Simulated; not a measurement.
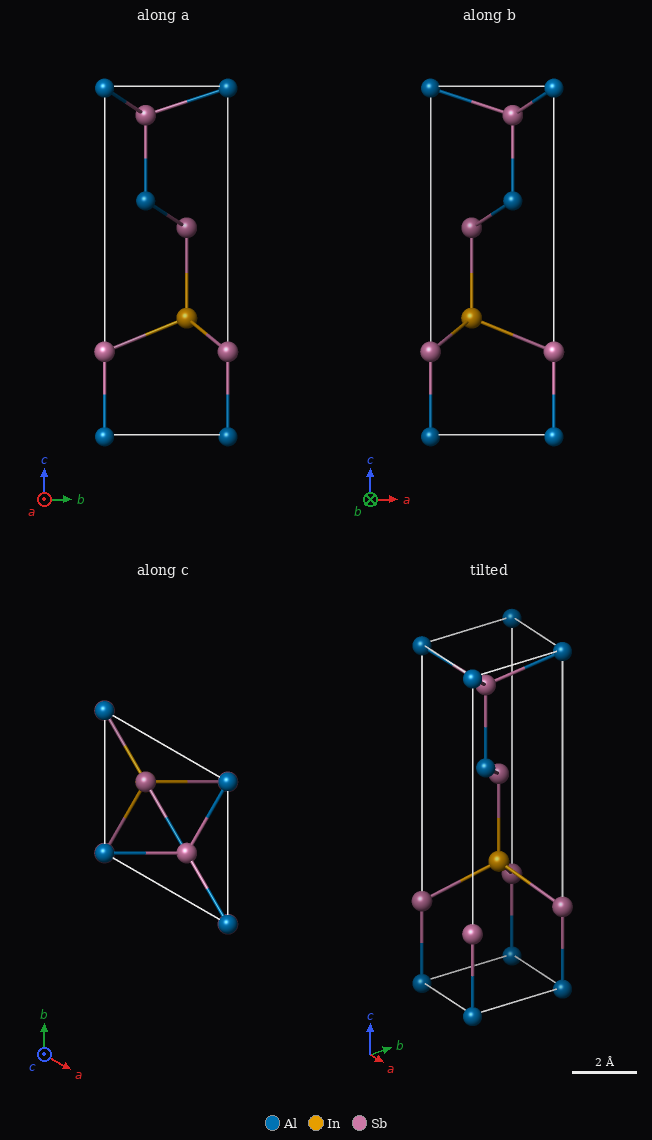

Structure drawing (ball-and-stick), viewed along the a axis, along the b axis, along the c axis and slightly off an axis. The wireframe shows the conventional unit cell.

Lattice parameters: a = 4.4564 Å, b = 4.4564 Å, c = 10.9122 Å, α = 90.000°, β = 90.000°, γ = 120.000°.

Question: Express the structure as a CIF with its space group and independent sites, with free fractional coordinates to two decimals.

Answer:
```cif
data_structure
_symmetry_space_group_name_H-M 'P 3 m 1'
_symmetry_Int_Tables_number 156
_cell_length_a 4.4564
_cell_length_b 4.4564
_cell_length_c 10.9122
_cell_angle_alpha 90.000
_cell_angle_beta 90.000
_cell_angle_gamma 120.000
_cell_volume 187.67
loop_
_atom_site_label
_atom_site_type_symbol
_atom_site_symmetry_multiplicity
_atom_site_Wyckoff_symbol
_atom_site_fract_x
_atom_site_fract_y
_atom_site_fract_z
_atom_site_occupancy
Al1 Al 1 a 0.00 0.00 0.99 1
Al2 Al 1 c 0.6667 0.3333 0.67 1
In1 In 1 b 0.3333 0.6667 0.33 1
Sb1 Sb 1 c 0.6667 0.3333 0.92 1
Sb2 Sb 1 b 0.3333 0.6667 0.59 1
Sb3 Sb 1 a 0.00 0.00 0.24 1
```

Starting structure: a structure type filled with these elements by a generator (whether the compound takes this form wasn't checked). Atoms and cell were optimised with DFT, r2SCAN, plane waves, PAW.

The r2SCAN relaxation behind this (6 atoms in its input) needed 17 s of wall time on 4 threads of Intel Xeon Platinum 8488C (Sapphire Rapids), with a peak memory of 0.97 GiB. The command was `dft run input.yaml --threads 4 --pin off --max-ram 6451MiB --backend cpu --events-out ev --progress --plain --runs-dir out`. The host was shared with other jobs. The program was a development build.
